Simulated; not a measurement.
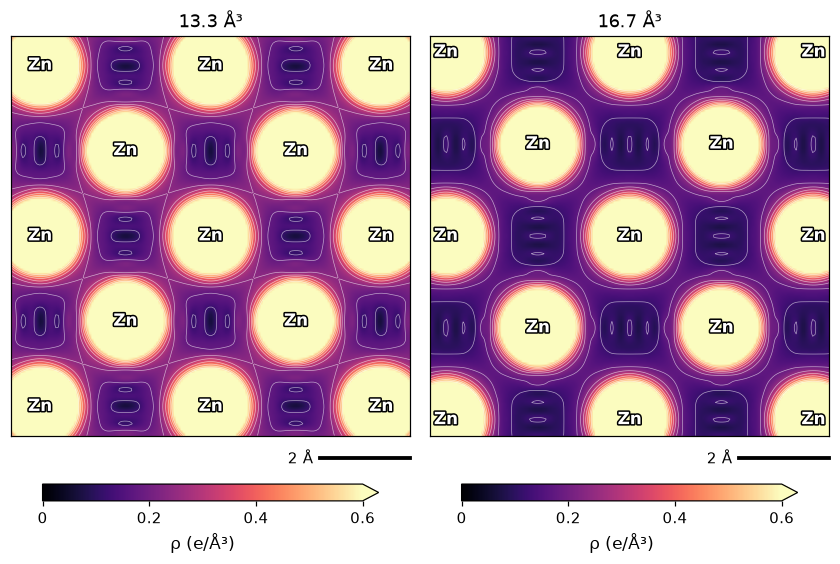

Zn. The valence pseudo-density of cells scaled evenly to different volumes (given per atom above each panel), on the (010) plane of each (indices in the axes of the cell below), at one length scale and on one colour scale.

A structure generated by program, which may or may not match a known phase.

Level of theory: DFT PBE, scalar-relativistic, plane waves, PAW.

In a PAW calculation such maps are meaningful between the atoms, not at the nuclei.

The largest cell:

```yaml
crystal:
  lattice:
    - [4.05554, 0.00000, 0.00000]
    - [0.00000, 4.05554, 0.00000]
    - [0.00000, 0.00000, 4.05554]
  atoms:
    - { symbol: Zn, position: [0.99999, 0.99999, 0.99999] }
    - { symbol: Zn, position: [0.50001, 0.00001, 0.49999] }
    - { symbol: Zn, position: [0.49999, 0.50001, 0.00001] }
    - { symbol: Zn, position: [0.00001, 0.49999, 0.50001] }
```

| volume (Å³/atom) | Zn–Zn contact in the plane (Å) | ρ at its midpoint (e/Å³) | pressure (GPa) | 
| --- | --- | --- | --- |
| 13.34 | 2.662 | 0.240 | 12.2 | 
| 15.61 | 2.805 | ? | ? | 
| 16.68 | 2.868 | 0.171 | −5.1 | 

Q: What values belong in the row with question marks?

A: Over the known rows ln ρ falls by 1.65 per Å of Zn–Zn distance (the line through the two), which gives 0.190 e/Å³ at 2.805 Å; the calculation gives 0.189 e/Å³. For the pressure, a straight line in volume between the neighbouring rows gives 0.4 GPa; the calculation gives −1.9, lower because pressure rises ever faster on compression.

Cost: 3 timed runs behind this (PBE relaxation; inputs of 4 atoms) took 65 to 80 s of wall time each, on one thread of Arm Neoverse N1. Launch command: `dft run input.yaml --threads 1 --pin off --max-ram 2560MiB --backend cpu --events-out ev --progress --plain --runs-dir out`. The hosts were shared with other jobs. The program was a development build.
